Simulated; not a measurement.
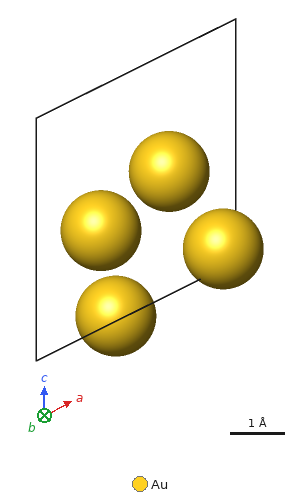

Starting frame of a dynamics run of a 4-atom cell of Au. Style: spheres-only. Shown: the simulation cell, along the b axis.

These are results of DFT, PAW plane waves, PBE, not measurements.

Input file:
```yaml
crystal:
  lattice:
    - [-4.178382, -0.0319, -0.002123]
    - [0.002123, -0.026541, 4.195868]
    - [-2.05623, 4.041686, 2.070332]
  atoms:
    - { symbol: Au, position: [0.93635, 0.026567, 0.077831] }
    - { symbol: Au, position: [0.398504, 0.409662, 0.021388] }
    - { symbol: Au, position: [0.324121, 0.791735, 0.403977] }
    - { symbol: Au, position: [0.665656, 0.221752, 0.50798] }
kpoints:
  mp_grid: { grid: [4, 4, 4] }
magnetization:
  spin_polarized: false
scf:
  occupations: { method: cold, width: 0.15 }
hamiltonian:
  pseudopotentials: { kind: paw }
  xc: pbe
basis:
  ecutwfc: 420
md:
  timestep: 1.0
  n_steps: 60
  ensemble: nve
  temperature: 600.0
  initial_velocities: maxwell_boltzmann
  seed: 880030
```

Command:
```bash
dft run input.yaml --threads 2 --pin off --max-ram 2560MiB --backend cpu --events-out ev --progress --plain --runs-dir out
```

### Predict how the run goes.

Over the second half the temperature averages 8857 K (spread ±667 K). The starting point lies high in potential energy, and that energy turns into motion. The potential energy in the second half lies on average 801 meV per atom below the first frame. The first frame is far from relaxed (forces up to 8.2 eV/Å), so much of the motion is the structure settling. In the second half of the run the atoms are, in the root-mean-square, this far from where they began (common drift taken out): Au 0.30 Å. The run lasts only 60 fs, too short to tell vibration from diffusion. The total energy stays between −0.19 and 0.00025 meV per atom of its start. A straight-line fit has a slope that amounts to −0.17 meV per atom over 60 fs (under 0.1 % of the mean kinetic energy), and the ripple about it is under 0.1 % of the kinetic energy's fluctuation. With a drift under 2 % and a ripple under 7 %, the integration is accurate.

Along the run (each row but the first and the last is the mean over the interval that it begins):

```
time (fs)  potential energy (meV/atom)  T (K)
      0.0                          0.0    600
      6.0                        -89.2   1519
     12.0                       -225.8   2928
     18.0                       -390.7   4629
     24.0                       -551.3   6285
     30.0                       -684.9   7663
     36.0                       -780.7   8651
     42.0                       -836.8   9230
     48.0                       -855.8   9426
     54.0                       -841.6   9279
     60.0                       -820.3   9060
```

The paths of the atoms, magnified 2 times:

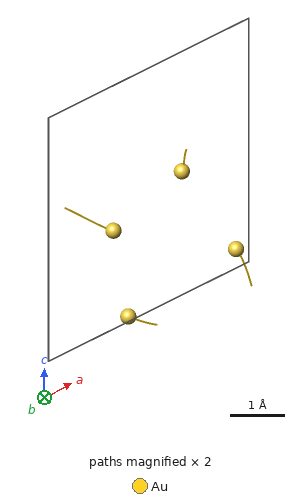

Limits of the set-up: the k-point mesh may be coarse for a cell with partly filled bands.

Cost: 2.7 min on 2 threads of Arm Neoverse V1, with other jobs on the host, peak memory 0.41 GiB.
